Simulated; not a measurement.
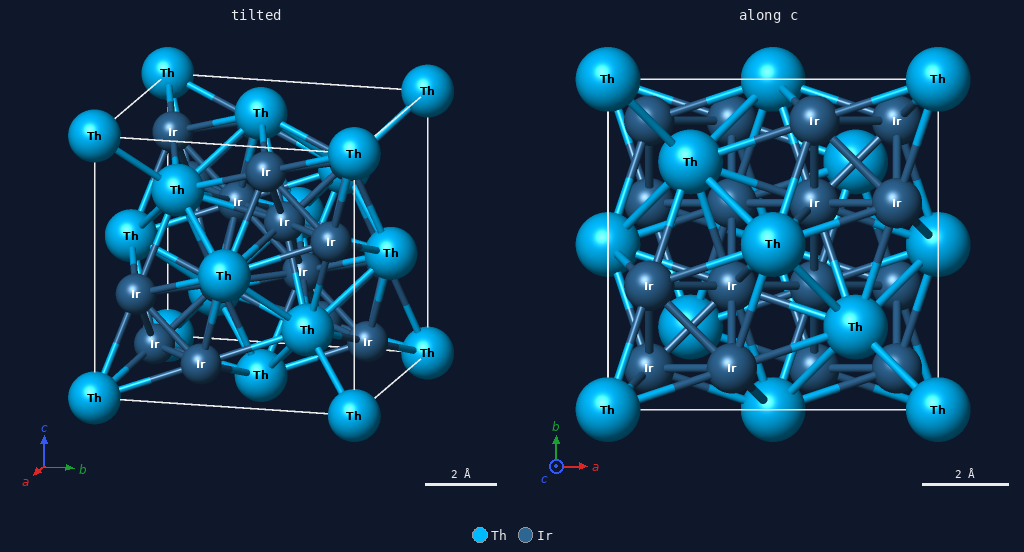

We look at a ball-and-stick model of the crystal slightly off an axis and along the c axis. The parallelepiped is the conventional unit cell.

ThIr$_{2}$, cubic Laves phase (C15, MgCu₂ type), space group Fd-3m (No. 227), a = 7.708 Å, b = 7.708 Å, c = 7.708 Å, α = 90.00°, β = 90.00°, γ = 90.00°. The structure was taken from a structure type known for this compound. Earlier steps of the study may have refined or changed the cell and positions. A calculation with the program used it as input.

This one geometry was computed with an electronic-structure code (DFT, plane waves, PAW) at five levels of theory: PBE, r2SCAN, LDA, PBEsol and PBE with spin-orbit coupling.

> Which level gives the highest pressure at this volume, and what does that say about its equilibrium volume?

Highest: PBE (0.0 GPa) and PBE with spin-orbit coupling (0.2 GPa), which points to the largest equilibrium volume. Lowest, with the smallest volume: LDA (-11.0 GPa). Levels within 0.5 GPa of each other can't be told apart.

> How does the band gap change with the level of theory?

All levels give a metal.

> Collect the results in a table.

| level | cutoff (eV) | k-mesh of the run's cell | gap (eV) | pressure (GPa) |
| --- | --- | --- | --- | --- |
| PBE | 420 | 8×8×8 | metal | 0.0 |
| r2SCAN | 500 | 8×8×8 | metal | -2.8 |
| LDA | 420 | 8×8×8 | metal | -11.0 |
| PBEsol | 420 | 8×8×8 | metal | -7.4 |
| PBE with spin-orbit coupling | 420 | 8×8×8 | metal | 0.2 |

Gaps are taken on the k-mesh or band path of each run.

Wall time of the runs with 6 atoms in the input: LDA single point, 4.6 s; PBEsol single point, 4.6 s; r2SCAN single point, 11 s; PBE single point, 28 s; PBE single point with spin-orbit coupling, 49 s. They ran on 4 threads of Arm Neoverse V1. Launch command: `dft run input.yaml --threads 4 --pin off --max-ram 8192MiB --backend cpu --events-out ev --progress --plain --runs-dir out`. Each time covers all that its run computed. The hosts were shared, and the program was a development build.
